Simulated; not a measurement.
```
CELL_PARAMETERS angstrom
5.17838 0.00000 0.00000
0.00000 5.17838 0.00000
0.00000 0.00000 5.17838
ATOMIC_POSITIONS crystal
Zr 0.00000 0.00000 0.00000
Se 0.00000 0.50000 0.00000
Se 0.50000 0.00000 0.00000
Se 0.00000 0.00000 0.50000
```

Space group Pm-3m; a cell that goes back to a database of computed crystals (as listed there, or changed since), not necessarily the ambient phase; started from the ReO3-221 prototype, which need not be the ambient phase.

Theory: DFT, PBEsol, plane waves, PAW.

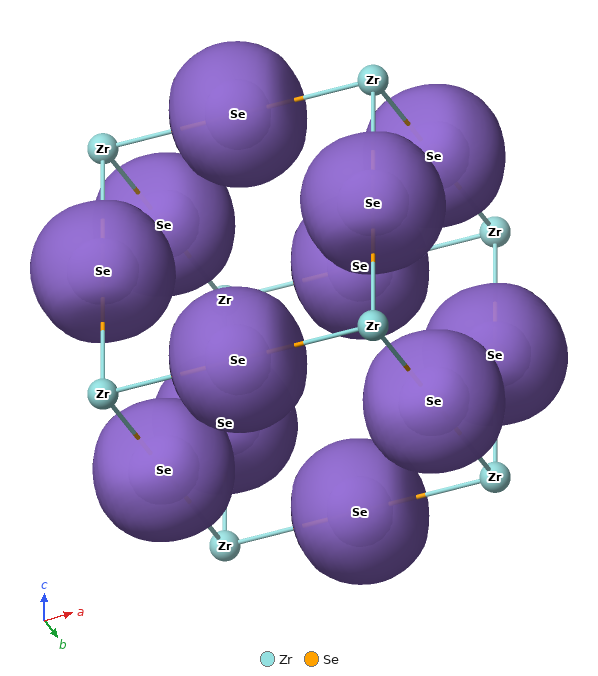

ZrSe3. Isosurface of the electron localisation function at 0.7 (purple), seen at an oblique angle. Only the valence region is drawn (cores and ρ < 0.01 e/Å³ removed). Sticks mark near contacts.

Core electrons are frozen (PAW), and the valence fields are smoothed inside the atomic spheres.

Identify the bonds, lone pairs and shells in this picture.

The ELF exceeds this value in three regions wrapped around Se (the valence shell of each), counted in one cell of 4 atoms. Any copies at cell faces, edges or corners count once. Profiles from the grid: Zr–Se (2.59 Å): the ELF is about 0.40 at the midpoint.

Timing: the PBEsol relaxation behind this (4 atoms in its input) took 7.2 s of wall time on 2 threads of AMD EPYC 7R13 (Zen 3), with a peak memory of 0.65 GiB. Launch command: `dft run input.yaml --threads 2 --pin off --max-ram 20275MiB --backend cpu --events-out ev --progress --plain --runs-dir out`. The host was shared with other jobs. The program was a development build.
